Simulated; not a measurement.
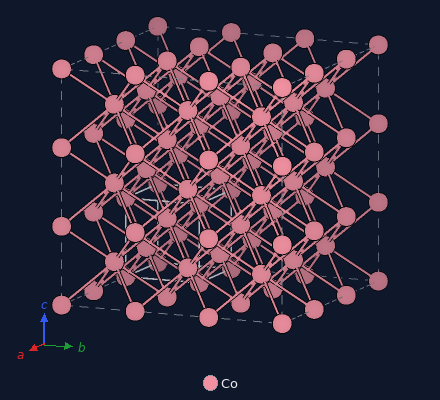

Co (Im-3m, No. 229): the end point of a relaxation with the program, DFT, RPBE, plane waves (420 eV) with PAW, scalar-relativistic; the starting structure was generated, so it need not be a known form of this composition.

```yaml
crystal:
  lattice:
    - [2.79972, 0.00000, 0.00000]
    - [0.00000, 2.79972, 0.00000]
    - [0.00000, 0.00000, 2.79972]
  atoms:
    - { symbol: Co, position: [0.00000, 0.00000, 0.00000] }
    - { symbol: Co, position: [0.50000, 0.50000, 0.50000] }
```

What will a Z-contrast image along [001] show? Simulated incoherent Z contrast: every atom adds Z^1.6 spread by a probe of 0.95 Å full width; channelling and multiple scattering are left out. The display is stretched by a gamma of 0.65; percentages refer to the linear signal. Shot noise was added.

The columns repeat on a square net with a repeat of 1.98 Å (plane group p4mm). All columns are alike (Co). The shortest distance between visible columns is 1.98 Å in projection. Along the beam the structure repeats every 2.80 Å (by the cell; the image doesn't show it).

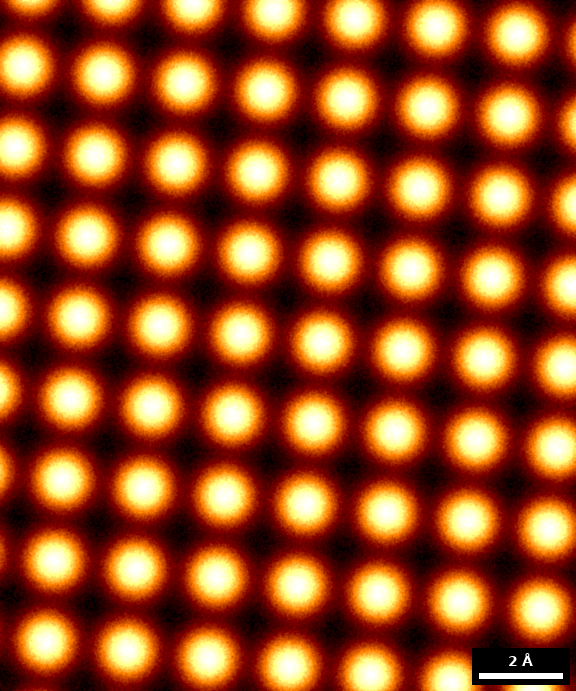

The simulated image.

Timing: the RPBE relaxation behind this (2 atoms in its input) needed 9.2 s of wall time on 2 threads of Intel Xeon Platinum 8259CL (Skylake/Cascade Lake). The host was shared with other jobs. The program was a development build.
